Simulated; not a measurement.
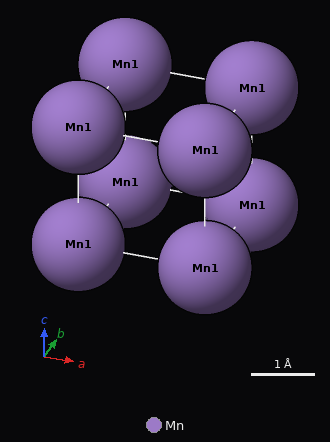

Fig. 1: The input geometry of run 1 (spheres-only view of the cell of the calculation, seen at an oblique angle; atoms are numbered from 1 in the order of the input).

## Two runs on Mn

System: Mn (1 atom in the cell).
Method of run 1: DFT, PBEsol, plane waves (420 eV) with PAW, scalar-relativistic, spin-polarised.

Text and figures count atoms from 1; the logs count them from 0 in places.

### Input, run 1
```yaml
crystal:
  lattice:
    - [2.1589768073, 0.0, 0.0]
    - [0.0, 2.1589768073, 0.0]
    - [0.0, 0.0, 2.1589768073]
  atoms:
    - { symbol: Mn, position: [0.0, 0.0, 0.0], spin: 0.234 }
hamiltonian:
  xc: pbesol
  pseudopotentials:
    kind: paw
    paw:
      Mn: "pseudopotentials/Mn.paw"
basis:
  ecutwfc: 420
  fft_grid_basis: typed
kpoints:
  mp_grid: { grid: [16, 16, 16], shift: [0, 0, 0] }
magnetization:
  spin_polarized: true
scf:
  occupations: { method: fermi_dirac, width: 0.05 }
  lower_state_search: "off"
output:
  stress: true
```

Launched with:
```bash
dft run input.yaml --threads 2 --pin off --max-ram 5120MiB --backend cpu --events-out ev --progress --plain --runs-dir out
```

Hardware: 2 threads of Arm Neoverse V2, 24 GiB of memory available, shared host.

### Output, shortened to warnings, some set-up lines, iterations and results (run 1)
```
Warning: [file] the record states the generating functional pbe (its physics header spells it `PBE`), which answers neither for hamiltonian.xc's functional nor for the pbesol family's — results may be inconsistent (PPs are generated against a specific XC)
WARN: the starting moments were not kept: the SCF closed with an absolute magnetisation of 8.4e-6 μB, where they sum to 0.234 μB in size (1 site). That is at most 0.1 of that sum. Measured as dr2_m measures the in/out step, that magnetisation stands 9.9e-11 eV from none, at or under the dr2_threshold of 1.0e-7 eV: it is no larger than a step whose dr2_m would equal this threshold. The system may …
Basis set: ecut = 420 eV, 203 PW (Γ)
Symmetry: 48 space group operations
k-points: 165 of 4096
Initial density: superposition of atomic densities (chi_scale 0.1, normalization cell)
[...]
SCF iter   1: F=—  HF=-3867.792524 eV  |F-HF|=—  |Δ(HF+E_count)|=         —  Δρ=5.13e-2 (↑5.13e-2 ↓4.26e-2)  dr2=3.92e-1  dr2_m=5.29e-3  M=0.163 μB ∫|m|=0.163 μB  β_m=0.30  …
SCF iter   2: F=—  HF=-3867.697651 eV  |F-HF|=—  |Δ(HF+E_count)|=   9.49e-2  Δρ=2.83e-2 (↑2.83e-2 ↓2.34e-2)  dr2=9.33e-2  dr2_m=3.75e-3  M=0.151 μB ∫|m|=0.152 μB  β_m=0.30  …
SCF iter   3: F=—  HF=-3867.672333 eV  |F-HF|=—  |Δ(HF+E_count)|=   2.53e-2  Δρ=1.14e-2 (↑9.71e-3 ↓1.14e-2)  dr2=8.39e-3  dr2_m=2.79e-3  M=0.140 μB ∫|m|=0.142 μB  β_m=0.30  …
SCF iter   4: F=—  HF=-3867.674916 eV  |F-HF|=—  |Δ(HF+E_count)|=   2.58e-3  Δρ=5.50e-3 (↑4.56e-3 ↓5.50e-3)  dr2=7.96e-5  dr2_m=2.28e-3  M=0.131 μB ∫|m|=0.132 μB  β_m=0.30  …
SCF iter   5: F=—  HF=-3867.675764 eV  |F-HF|=—  |Δ(HF+E_count)|=   8.47e-4  Δρ=5.13e-3 (↑3.87e-3 ↓5.13e-3)  dr2=1.23e-4  dr2_m=1.83e-3  M=0.122 μB ∫|m|=0.124 μB  β_m=0.30  …
[... 12 lines ...]
SCF iter  18: F=—  HF=-3867.677567 eV  |F-HF|=—  |Δ(HF+E_count)|=   1.07e-6  Δρ=1.24e-4 (↑1.24e-4 ↓1.04e-4)  dr2=3.28e-6  dr2_m=9.47e-9  M=0.000 μB ∫|m|=0.000 μB  β_m=0.52  …
SCF iter  19: F=—  HF=-3867.677566 eV  |F-HF|=—  |Δ(HF+E_count)|=   9.27e-7  Δρ=3.44e-5 (↑3.44e-5 ↓1.79e-5)  dr2=1.69e-7  dr2_m=7.37e-9  M=0.000 μB ∫|m|=0.000 μB  β_m=0.76  …
SCF iter  20: F=-3867.677566 eV  HF=-3867.677566 eV  |F-HF|=1.76e-9  |Δ(HF+E_count)|=   4.03e-8  Δρ=3.71e-6 (↑2.67e-6 ↓3.71e-6)  dr2=2.11e-9  dr2_m=1.91e-10  M=-0.000 μB …
SCF iter  21: F=-3867.677566 eV  HF=-3867.677566 eV  |F-HF|=7.28e-12  |Δ(HF+E_count)|=  2.33e-10  Δρ=3.89e-7 (↑2.07e-7 ↓3.89e-7)  dr2=1.04e-11  dr2_m=5.14e-12  M=-0.000 μB …
SCF 1 converged in 21 iterations: F = -3867.677566 eV  dr2 = 1.04e-11
No search for a lower state was made along the close's negative reading: the deck asks for none (scf.lower_state_search: off) (following: asked_to_warn; scf.lower_state_search in the input reference).
SCF converged after 21 iterations
Magnetization: -0.0000 μB (7.5000 up, 7.5000 down)
Absolute magnetization: 0.0000 μB (∫|ρ↑−ρ↓|, with the PAW one-centre terms)
Spin contamination: 0.0000 ħ² per cell (⟨S²⟩ above its minimum at these occupations)
Per-site moments (μB) at R_I (Å): [(-7.729687864769959e-6, 0.8905779330112501)]
Free energy (F): -3867.677566 eV
Harris-Foulkes:  -3867.677566 eV  (|F-HF|=7.28e-12)
Internal energy: -3867.664776 eV  (E = F + TS)
E sigma→0 (E₀):  -3867.671171 eV
Entropy (-TS):   -0.012790 eV (-12.790 meV/atom)
Fermi energy:    22.202801 eV
--- Per-component energies (eV) ---
  E_band       = -133.791512
  E_kinetic    = 315.375878
  E_local      = -1576.254198  (includes V_loc(G=0)·N_el)
  E_nonlocal   = 242.048732
  E_hartree    = 666.012645
  E_xc         = -116.229202
  E_vxc        = -149.591830  (∫ρ·V_xc dr)
  E_paw        = -1269.859078  (= ΣΔE_a)
  E_vpaw       = -297.395544  (= ΣTr[D̂ρ^β])
  E_aug_tail   = -0.000009  (compensation charges beyond the density's cutoff)
  E_ewald      = -2128.929194
  E_core_change = 0.169650  (= ΣΔE_core)
  E_smearing   = -0.012790  (= −TS)
  E_closure    = 0.000000  (closes the sum)
  Σ components = -3867.677566   (vs F -3867.677566, Δ=0.00e0)
--- Stress (GPa, compression-positive) ---
       38.804892       0.000000       0.000000
        0.000000      38.804892       0.000000
        0.000000       0.000000      38.804892
  P = ⅓ Tr σ = 38.8049 GPa (388.049 kbar)
```

The input of run 2 differs as follows (lines with − go, lines with + come):
```diff
-    - [2.1589768073, 0.0, 0.0]
-    - [0.0, 2.1589768073, 0.0]
-    - [0.0, 0.0, 2.1589768073]
+    - [2.1912050931, 0.0, 0.0]
+    - [0.0, 2.1912050931, 0.0]
+    - [0.0, 0.0, 2.1912050931]
```

What does this change do to the results?

With the same functional and potentials, run 2 lies 87.3 meV per atom lower. The pressure goes from 38.80 to 22.90 GPa. The volume per atom goes from 10.06 to 10.52 Å³. The cell is scaled evenly with the atoms at fixed fractional positions, so −ΔP/Δ ln V estimates the bulk modulus midway between the two volumes: about 360 GPa. The SCF takes 23 iterations against 21.

### Output, shortened to warnings, some set-up lines, iterations and results (run 2)
```
Warning: [file] the record states the generating functional pbe (its physics header spells it `PBE`), which answers neither for hamiltonian.xc's functional nor for the pbesol family's — results may be inconsistent (PPs are generated against a specific XC)
WARN: the starting moments were not kept: the SCF closed with an absolute magnetisation of 4.5e-6 μB, where they sum to 0.234 μB in size (1 site). That is at most 0.1 of that sum. Measured as dr2_m measures the in/out step, that magnetisation stands 3.0e-11 eV from none, at or under the dr2_threshold of 1.0e-7 eV: it is no larger than a step whose dr2_m would equal this threshold. The system may …
Basis set: ecut = 420 eV, 203 PW (Γ)
Symmetry: 48 space group operations
k-points: 165 of 4096
Initial density: superposition of atomic densities (chi_scale 0.1, normalization cell)
[...]
SCF iter   1: F=—  HF=-3867.884250 eV  |F-HF|=—  |Δ(HF+E_count)|=         —  Δρ=4.99e-2 (↑4.99e-2 ↓4.31e-2)  dr2=4.12e-1  dr2_m=3.87e-3  M=0.174 μB ∫|m|=0.174 μB  β_m=0.30  …
SCF iter   2: F=—  HF=-3867.785775 eV  |F-HF|=—  |Δ(HF+E_count)|=   9.85e-2  Δρ=2.67e-2 (↑2.67e-2 ↓2.34e-2)  dr2=9.31e-2  dr2_m=2.48e-3  M=0.165 μB ∫|m|=0.166 μB  β_m=0.30  …
SCF iter   3: F=—  HF=-3867.760757 eV  |F-HF|=—  |Δ(HF+E_count)|=   2.50e-2  Δρ=1.08e-2 (↑9.05e-3 ↓1.08e-2)  dr2=8.79e-3  dr2_m=1.69e-3  M=0.158 μB ∫|m|=0.159 μB  β_m=0.30  …
SCF iter   4: F=—  HF=-3867.762582 eV  |F-HF|=—  |Δ(HF+E_count)|=   1.83e-3  Δρ=4.25e-3 (↑3.35e-3 ↓4.25e-3)  dr2=8.36e-5  dr2_m=1.33e-3  M=0.150 μB ∫|m|=0.152 μB  β_m=0.30  …
SCF iter   5: F=—  HF=-3867.763330 eV  |F-HF|=—  |Δ(HF+E_count)|=   7.47e-4  Δρ=3.95e-3 (↑2.78e-3 ↓3.95e-3)  dr2=1.23e-4  dr2_m=1.05e-3  M=0.144 μB ∫|m|=0.146 μB  β_m=0.30  …
[... 14 lines ...]
SCF iter  20: F=-3867.764834 eV  HF=-3867.764834 eV  |F-HF|=1.31e-8  |Δ(HF+E_count)|=   4.20e-6  Δρ=3.18e-5 (↑1.81e-5 ↓3.18e-5)  dr2=3.24e-8  dr2_m=5.30e-8  M=-0.001 μB …
SCF iter  21: F=-3867.764834 eV  HF=-3867.764834 eV  |F-HF|=3.30e-9  |Δ(HF+E_count)|=   1.15e-7  Δρ=7.05e-6 (↑5.81e-6 ↓7.05e-6)  dr2=1.60e-9  dr2_m=3.41e-9  M=-0.000 μB …
SCF iter  22: F=-3867.764834 eV  HF=-3867.764834 eV  |F-HF|=4.27e-11  |Δ(HF+E_count)|=   8.34e-9  Δρ=1.05e-6 (↑1.05e-6 ↓7.88e-7)  dr2=1.51e-11  dr2_m=7.69e-11  M=-0.000 μB …
SCF iter  23: F=-3867.764834 eV  HF=-3867.764834 eV  |F-HF|=9.09e-13  |Δ(HF+E_count)|=  1.78e-10  Δρ=1.14e-7 (↑1.07e-7 ↓1.14e-7)  dr2=3.05e-14  dr2_m=1.16e-12  M=0.000 μB …
SCF 1 converged in 23 iterations: F = -3867.764834 eV  dr2 = 3.05e-14
SCF converged after 23 iterations
Magnetization: 0.0000 μB (7.5000 up, 7.5000 down)
Absolute magnetization: 0.0000 μB (∫|ρ↑−ρ↓|, with the PAW one-centre terms)
Spin contamination: 0.0000 ħ² per cell (⟨S²⟩ above its minimum at these occupations)
Per-site moments (μB) at R_I (Å): [(4.2168357795639896e-6, 0.9038721009037498)]
Free energy (F): -3867.764834 eV
Harris-Foulkes:  -3867.764834 eV  (|F-HF|=9.09e-13)
Internal energy: -3867.750924 eV  (E = F + TS)
E sigma→0 (E₀):  -3867.757879 eV
Entropy (-TS):   -0.013910 eV (-13.910 meV/atom)
Fermi energy:    21.073240 eV
--- Per-component energies (eV) ---
  E_band       = -149.411073
  E_kinetic    = 313.768677
  E_local      = -1621.967031  (includes V_loc(G=0)·N_el)
  E_nonlocal   = 241.702660
  E_hartree    = 681.488939
  E_xc         = -115.692362
  E_vxc        = -148.876226  (∫ρ·V_xc dr)
  E_paw        = -1269.604585  (= ΣΔE_a)
  E_vpaw       = -297.017016  (= ΣTr[D̂ρ^β])
  E_aug_tail   = -0.000009  (compensation charges beyond the density's cutoff)
  E_ewald      = -2097.616864
  E_core_change = 0.169650  (= ΣΔE_core)
  E_smearing   = -0.013910  (= −TS)
  E_closure    = 0.000000  (closes the sum)
  Σ components = -3867.764834   (vs F -3867.764834, Δ=0.00e0)
--- Stress (GPa, compression-positive) ---
       22.899629      -0.000000       0.000000
       -0.000000      22.899629      -0.000000
        0.000000       0.000000      22.899629
  P = ⅓ Tr σ = 22.8996 GPa (228.996 kbar)
```

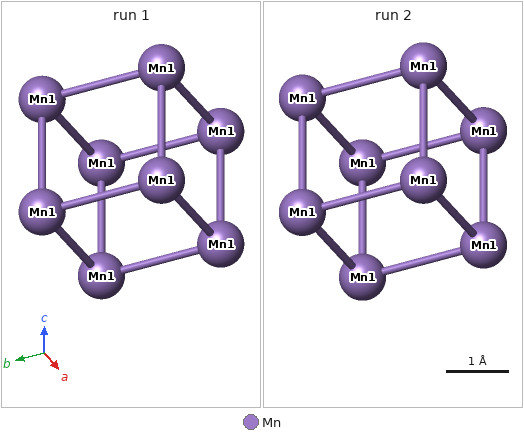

Fig. 2: The two input geometries at one scale (ball-and-stick view of the cell of the calculation, seen at an oblique angle). No atom moves by more than 0.005 Å relative to the cell. The volume changes by +4.5 %, with a = b = c 2.159 → 2.191 Å (+1.5 %). Among the contacts that change: Mn1–Mn1 2.159 → 2.191 Å.

### The two runs side by side

| quantity | run 1 | run 2 |
| --- | --- | --- |
| outcome | converged | converged |
| free energy per atom (eV) | −3867.6776 | −3867.7648 |
| energy per atom, smearing taken to zero (eV) | −3867.6712 | −3867.7579 |
| net moment of the cell (μB) | 0.00 | 0.00 |
| absolute moment of the cell (μB) | 0.00 | 0.00 |
| pressure (GPa) | 38.80 | 22.90 |
| volume per atom (Å³) | 10.06 | 10.52 |
| SCF iterations | 21 | 23 |
| irreducible k-points | 165 | 165 |
| plane waves at Γ | 203 | 203 |
| wall time (shared host) | 3.1 s | 3.3 s |

For run 1: Warnings: a screening estimate came out negative during mixing; the PAW datasets were made with another functional; starting moments were lost or changed. The cell is under a pressure of 39 GPa at this level, so it is not at its volume of zero pressure. For run 2: Warnings: the PAW datasets were made with another functional; starting moments were lost or changed. The cell is under a pressure of 23 GPa at this level, so it is not at its volume of zero pressure.
